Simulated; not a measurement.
HfSiO4: band-structure calculation

- system: HfSiO4 (6 atoms in the cell)
- method: DFT PBE, scalar-relativistic, plane waves, PAW, no spin polarisation

The structure was made by a generator, so it may or may not be a known phase. Figures and captions count atoms from 1; the log counts them from 0 in places.

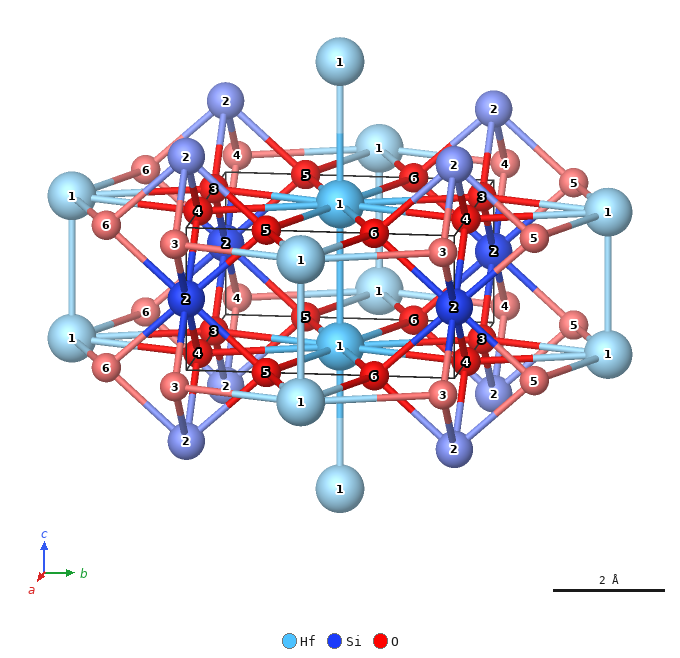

**Figure 1.** The structure as given in the input (ball-and-stick view of the cell of the calculation, seen at an oblique angle; neighbours outside the cell are drawn fainter; atoms are numbered from 1 in the order of the input).

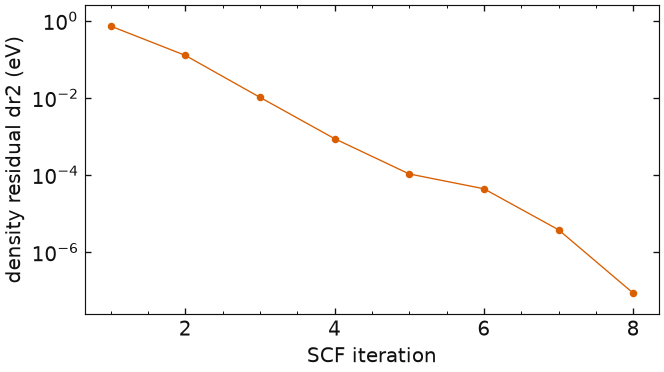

**Figure 2.** Convergence of the self-consistent field: density residual dr2 against the SCF iteration. The residual falls at every step.

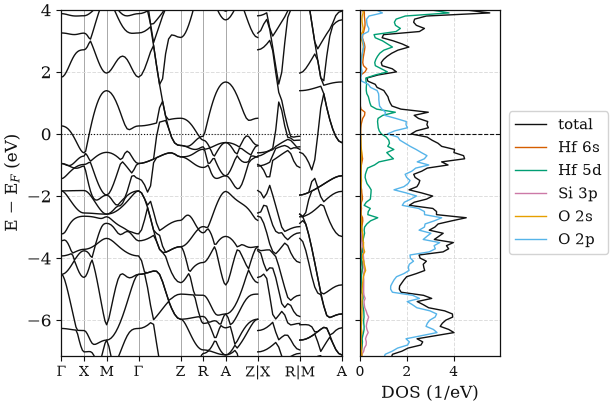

**Figure 3.** Band structure along Γ–X–M–Γ–Z–R–A–Z|X–R|M–A and density of states (projected on Löwdin-orthogonalised atomic shells), with energies from the Fermi level. Bands cross the Fermi level: a metal at this level of theory.

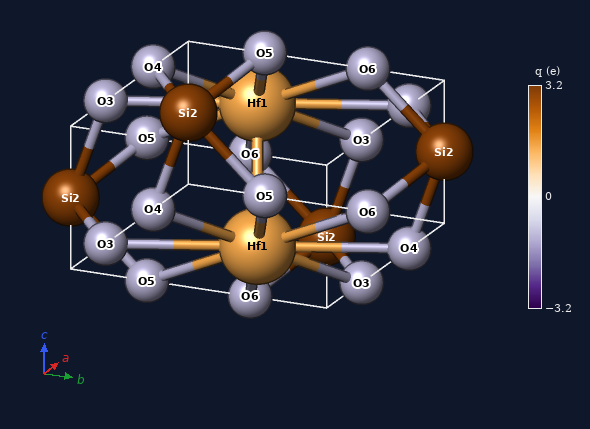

**Figure 4.** Bader charges, as the colour of each atom (ball-and-stick view of the cell of the calculation, seen at an oblique angle; atoms are numbered from 1 in the order of the input). By element: Hf +1.47, Si +3.06 and O −1.13 e.

The input that produced these results follows, with the program's output.

Input:
```yaml
crystal:
  lattice:
    - [4.8942945477, 0.0, 0.0]
    - [0.0, 4.8942945477, 0.0]
    - [0.0, 0.0, 2.6291803874]
  atoms:
    - { symbol: Hf, position: [0.5, 0.5, 0.0] }
    - { symbol: Si, position: [0.0, 0.0, 0.5] }
    - { symbol: O, position: [0.298399639, 0.0, 0.0] }
    - { symbol: O, position: [0.701600361, 0.0, 0.0] }
    - { symbol: O, position: [0.0, 0.298399639, 0.0] }
    - { symbol: O, position: [0.0, 0.701600361, 0.0] }
basis:
  ecutwfc: 420
kpoints:
  mp_grid: { grid: [8, 8, 14] }
  band_path:
    path:
      - [[0.0, 0.0, 0.0], [0.0, 0.5, 0.0], [0.5, 0.5, 0.0], [0.0, 0.0, 0.0], [0.0, 0.0, 0.5], [0.0, 0.5, 0.5], [0.5, 0.5, 0.5], [0.0, 0.0, 0.5]]
      - [[0.0, 0.5, 0.0], [0.0, 0.5, 0.5]]
      - [[0.5, 0.5, 0.0], [0.5, 0.5, 0.5]]
    npoints: 14
hamiltonian:
  xc: pbe
scf:
  occupations: { method: gaussian, width: 0.1 }
  n_extra_bands: 15
output:
  forces: true
  stress: true
  eigenvalues: true
  populations: true
  dos: { projected: true, de: 0.02, nscf_kmesh: { grid: [10, 10, 17] } }
  bader: true
```

Launched with:
```bash
dft run input.yaml --threads 1 --pin off --max-ram 2560MiB --backend cpu --events-out ev --progress --plain --runs-dir out
```

Log:
```
scf.n_extra_bands = 15 over 27 filled bands (N_el = 54.0): the run solves 42 bands
Engine: dft, x86_64-unknown-linux-gnu
Pseudopotentials: kind: paw
Pseudopotential: Hf, paw, valence charge 26, recommended cutoff 420 eV (normal), Hf.paw
Pseudopotential: Si, paw, valence charge 4, recommended cutoff 420 eV (normal), Si.paw
Pseudopotential: O, paw, valence charge 6, recommended cutoff 420 eV (normal), O.paw
Functional definition: PBE
  parameter kappa = 0.804
  parameter beta = 0.06672455060314922
  exchange = pbe_x(kappa = kappa, mu = beta*pi^2/3)
  correlation = pbe_c(beta = beta)
Crystal: 6 atoms, lattice volume = 62.980 Å³
Basis set: ecut = 420 eV, 1245 PW (Γ), exchange–correlation on 72×72×36 points (8 copies of the dense FFT grid, shifted against one another)
Bands: 42, of which v1, the nominal top of the filled ones, is band 27 counted from 1 (26 counted from 0)
Symmetry: 16 space group operations
Space group: P4/mmm (ITA 123), of the structure as read, at distance tolerance 4.0e-5 Å
k-points: 120 of 896
Non-local potential: Hf, projectors of the file, l = 0: 3, l = 1: 2, l = 2: 2, l = 3: 3
Non-local potential: Si, projectors of the file, l = 0: 2, l = 1: 2, l = 2: 2
Non-local potential: O, projectors of the file, l = 0: 2, l = 1: 2, l = 2: 1
PAW form: soft (Blöchl's): semilocal exchange-correlation on the pseudo side does not see the compensation charge
PAW one-centre angular grid: Hf, 590 points (default); XC on 64 Gauss nodes
PAW one-centre angular grid: Si, 110 points (default); XC on 64 Gauss nodes
PAW one-centre angular grid: O, 110 points (default); XC on 64 Gauss nodes
Initial density: superposition of atomic densities (neutral atoms: chi_scale 0, normalization atom), corrected by the library's trained network
Initial wavefunctions: pseudopotential atomic-orbital guess
Functional: x = pbe(κ = 0.804, μ = 0.2195149727645171), c = pbe(β = 0.06672455060314922)
SCF iter   1: F=—  HF=-18620.294228 eV  |F-HF|=—  |Δ(HF+E_count)|=         —  Δρ=2.35e-2  dr2=7.25e-1  ethr=1.77e-3  ⟨swp⟩=5.1  Hψ=20530  notcnv=0  defer=269
preconditioner: auto → Kerker (q_TF=auto, 2.659 Å⁻¹)  [metal: Δε(μ)=0.028 eV  Ē_g=19.449 eV  σ=0.100 eV  W_gap=0.15  n_scr=14 (ndim 8)  ℏωp=33.7 eV  f_vac=0.000  D(μ)=2.97/eV (n_scr^D=30)]
SCF iter   2: F=—  HF=-18620.243184 eV  |F-HF|=—  |Δ(HF+E_count)|=   5.10e-2  Δρ=9.84e-3  dr2=1.26e-1  ethr=1.34e-3  ⟨swp⟩=1.0  Hψ=6004  notcnv=0  defer=355
SCF iter   3: F=—  HF=-18620.233484 eV  |F-HF|=—  |Δ(HF+E_count)|=   9.70e-3  Δρ=3.26e-3  dr2=1.03e-2  ethr=2.34e-4  ⟨swp⟩=1.0  Hψ=4125  notcnv=0  defer=441
SCF iter   4: F=—  HF=-18620.234361 eV  |F-HF|=—  |Δ(HF+E_count)|=   8.76e-4  Δρ=1.53e-3  dr2=8.71e-4  ethr=1.90e-5  ⟨swp⟩=2.0  Hψ=6429  notcnv=0  defer=441
SCF iter   5: F=—  HF=-18620.232382 eV  |F-HF|=—  |Δ(HF+E_count)|=   1.98e-3  Δρ=5.58e-4  dr2=1.06e-4  ethr=1.61e-6  ⟨swp⟩=3.0  Hψ=7653  notcnv=0  defer=441
SCF iter   6: F=—  HF=-18620.232386 eV  |F-HF|=—  |Δ(HF+E_count)|=   4.17e-6  Δρ=1.84e-4  dr2=4.38e-5  ethr=1.97e-7  ⟨swp⟩=2.0  Hψ=7199  notcnv=0  defer=441
SCF iter   7: F=—  HF=-18620.231930 eV  |F-HF|=—  |Δ(HF+E_count)|=   4.55e-4  Δρ=6.37e-5  dr2=3.78e-6  ethr=8.11e-8  ⟨swp⟩=2.5  Hψ=7035  notcnv=0  defer=441
SCF iter   8: F=-18620.231930 eV  HF=-18620.231930 eV  |F-HF|=2.13e-8  |Δ(HF+E_count)|=   2.45e-7  Δρ=1.30e-5  dr2=8.60e-8  ethr=1.85e-10  ⟨swp⟩=8.9  Hψ=29612  notcnv=0
SCF 1 converged in 8 iterations: F = -18620.231930 eV  dr2 = 8.60e-8
  greatest PAW one-centre occupation: 0.999 electrons in one spin orbital (limit 2), on the Hf atom at site 0 (counted from 0), in its partial waves of l = 3
NSCF: frozen V_eff on 129 k-points
NSCF: frozen V_eff on 189 k-points
SCF converged after 8 iterations
Free energy (F): -18620.231930 eV
Harris-Foulkes:  -18620.231930 eV  (|F-HF|=2.13e-8)
Internal energy: -18620.216270 eV  (E = F + TS)
E sigma→0 (E₀):  -18620.224100 eV
Entropy (-TS):   -0.015660 eV (-2.610 meV/atom)
Fermi energy:    12.881120 eV
--- Per-component energies (eV) ---
  E_band       = -37.871360
  E_kinetic    = 1167.185333
  E_local      = -7198.051995  (includes V_loc(G=0)·N_el)
  E_nonlocal   = -1031.214448
  E_hartree    = 3214.036564
  E_xc         = -649.724929
  E_vxc        = -689.374778  (∫ρ·V_xc dr)
  E_paw        = -8067.400739  (= ΣΔE_a)
  E_vpaw       = 1285.491835  (= ΣTr[D̂ρ^β])
  E_aug_tail   = 0.009451  (compensation charges beyond the density's cutoff)
  E_ewald      = -6055.055506
  E_smearing   = -0.015660  (= −TS)
  E_closure    = -0.000000  (closes the sum)
  Σ components = -18620.231930   (vs F -18620.231930, Δ=0.00e0)
--- Forces (eV/Å), atoms counted from 1 ---
  atom   1  Hf     0.00000000     0.00000000     0.00000000
  atom   2  Si    -0.00000000    -0.00000000     0.00000000
  atom   3  O     -0.00041389     0.00000000     0.00000000
  atom   4  O      0.00041389     0.00000000     0.00000000
  atom   5  O      0.00000000    -0.00041389     0.00000000
  atom   6  O     -0.00000000     0.00041389     0.00000000
  max |Σ_I F_I| component: 3.47e-17 eV/Å
--- Stress (GPa, compression-positive) ---
       -0.008371       0.000000       0.000000
        0.000000      -0.008371       0.000000
        0.000000       0.000000       0.002947
  P = ⅓ Tr σ = -0.0046 GPa (-0.046 kbar)
--- Band table (eV; the first three rows and the last of 120) ---
  k-point 0: bands = ["-49.6845", "-18.3360", "-18.3360", "-17.2531", "-9.1171", "-5.5146", "-5.5146", "-5.2148", "0.3526", "0.3526", "0.4192", "0.4192", "0.4433", "0.4444", "0.5144", "2.8536", "6.6131", "8.3567", "8.3567", "8.9509", "9.4369", "9.6603", "11.0474", "11.0474", "11.4411", "11.9279", "11.9279", "13.1390", "14.7119", "16.1349", "16.7566", "16.9805", "18.6802", "18.6802", "20.2297", "20.2297", "22.4977", "22.4977", "23.1816", "24.8413", "25.9719", "27.3652"]
  k-point 1: bands = ["-49.6754", "-18.3237", "-18.3237", "-17.3664", "-9.0650", "-5.4766", "-5.4766", "-5.1804", "0.3583", "0.3583", "0.4194", "0.4194", "0.4412", "0.4423", "0.5008", "2.9024", "6.6608", "8.3804", "8.3804", "8.4277", "9.4670", "10.1143", "10.7927", "10.7927", "11.2408", "11.9601", "11.9601", "13.1509", "14.9772", "16.1883", "16.7969", "17.0959", "17.8094", "17.8094", "20.8079", "20.8079", "22.9541", "22.9541", "23.1751", "24.7103", "26.1542", "26.9479"]
  k-point 2: bands = ["-49.6495", "-18.2890", "-18.2890", "-17.6755", "-8.9148", "-5.3677", "-5.3677", "-5.0822", "0.3746", "0.3746", "0.4201", "0.4201", "0.4353", "0.4366", "0.4664", "3.0403", "6.7979", "7.3552", "8.4385", "8.4385", "9.5528", "10.1585", "10.1585", "10.7100", "11.2079", "12.0296", "12.0296", "13.1852", "15.5303", "16.3357", "16.4182", "16.4182", "16.9129", "17.3565", "21.5244", "21.5244", "22.9329", "24.0021", "24.0021", "24.7629", "25.9103", "26.5675"]
  k-point 119: bands = ["-49.4957", "-19.2882", "-18.0900", "-18.0900", "-7.0549", "-5.8801", "-5.8801", "-2.5516", "0.3292", "0.3983", "0.4041", "0.4153", "0.4153", "0.4868", "0.4868", "3.5613", "5.7616", "5.7616", "6.6333", "7.0805", "7.0805", "8.0166", "9.5797", "11.0300", "11.5334", "11.5334", "12.6042", "12.6042", "14.5552", "16.5559", "16.8360", "18.0424", "18.4140", "19.1752", "21.3905", "21.3905", "24.1367", "25.8368", "26.7702", "26.7986", "27.2862", "27.7077"]
--- Löwdin populations: 6 sites ---
  site symbol       q [e]
     0     Hf     25.0859
     1     Si      2.5194
     2      O      6.5239
     3      O      6.5239
     4      O      6.5239
     5      O      6.5239
  spilling = 0.005542 (of n_electrons = 54.000000)
--- Bader charges: 6 sites ---
  site symbol  charge [e]  shift [e]
     0     Hf      1.4719     0.0001
     1     Si      3.0581     0.0136
     2      O     -1.1325     0.0034
     3      O     -1.1325     0.0034
     4      O     -1.1325     0.0034
     5      O     -1.1325     0.0034
  estimated error of the sums over rays = 5.3e-4 e
```

File bader_charges.tsv:
```
# site	symbol	x_ang	y_ang	z_ang	partial_charge_e	electrons	volume_ang3	relative_density_drop	shared_charge_e	partial_wave_shift_e
# quadrature_error_electrons = 5.3e-4
0	Hf	2.4471	2.4471	0.0000	1.47195	70.52805	17.03	-	1.47195	0.00008
1	Si	0.0000	0.0000	1.3146	3.05806	10.94194	3.53	-	3.05806	0.01362
2	O	1.4605	0.0000	0.0000	-1.13249	9.13249	10.60	-	-1.13249	0.00343
3	O	3.4338	0.0000	0.0000	-1.13249	9.13249	10.60	-	-1.13249	0.00343
4	O	0.0000	1.4605	0.0000	-1.13250	9.13250	10.60	-	-1.13250	0.00343
5	O	0.0000	3.4338	0.0000	-1.13250	9.13250	10.60	-	-1.13250	0.00343
```

Summary:

| quantity | value |
| --- | --- |
| outcome | converged |
| space group (tolerance 0.01 Å) | P4/mmm (123) |
| electrons treated | 54 |
| free energy | −18620.2319 eV |
| Fermi energy | 12.881 eV |
| gap on the k-point mesh | none (metallic) |
| pressure | 0.00 GPa |
| largest force (length of the vector) | under 0.001 eV/Å |
| hardware | 1 thread of Intel Xeon @ 2.50GHz (Skylake/Cascade Lake), 12 GiB of memory available, shared host |
| wall time | 2.1 min |
| peak memory | 0.64 GiB |

Notes:

Spin–orbit coupling is left out, which matters for Hf.
